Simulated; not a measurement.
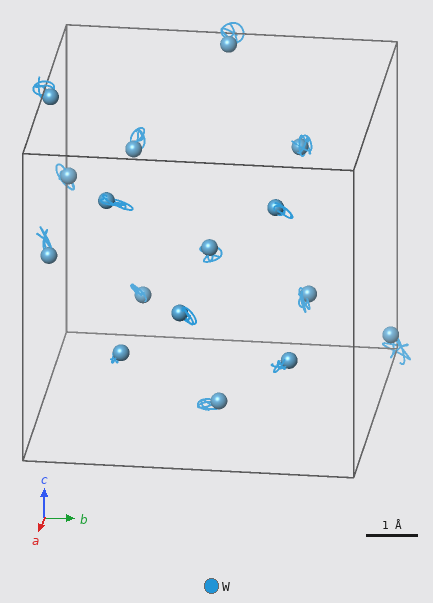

A Born-Oppenheimer molecular dynamics run of a 16-atom cell of W, 810 fs long. It starts from the last geometry of an earlier run, with fresh velocities. Lines trace each atom's path, in the colour of its element; spheres stand at the starting positions. Seen from a free direction in the simulation cell.

Level of theory: DFT PBE, scalar-relativistic, plane waves, PAW. Set-up: plane-wave cutoff 420 eV; k-point mesh 3 × 3 × 3; Fermi-Dirac smearing 0.17 eV; volume 1.15 times that of the reference cell; constant energy (NVE); velocities drawn for 1200 K; time step 9 fs.

Describe the motion.

In the second half of the run the atoms are, in the root-mean-square, this far from where they began (common drift taken out): W 0.31 Å. That is small against the typical shortest distance between atoms in the first frame, about 2.6 Å: the atoms vibrate about their sites and the arrangement holds. The mean temperature in the second half is 1398 K (standard deviation 296 K). The potential energy in the second half lies on average 24.2 meV per atom below the first frame. The total energy stays between −1.1 and 0.85 meV per atom of its start. A straight-line fit has a slope that amounts to +0.075 meV per atom over 810 fs (under 0.1 % of the mean kinetic energy), and the ripple about it is 1.3 % of the kinetic energy's fluctuation. With a drift under 2 % and a ripple under 7 %, the integration is accurate. The time step of 9 fs is long for the fastest vibrations here (lightest element tungsten).

The run took 23 min on 4 threads of Arm Neoverse V2, with other jobs on the host, peak memory 1.6 GiB.
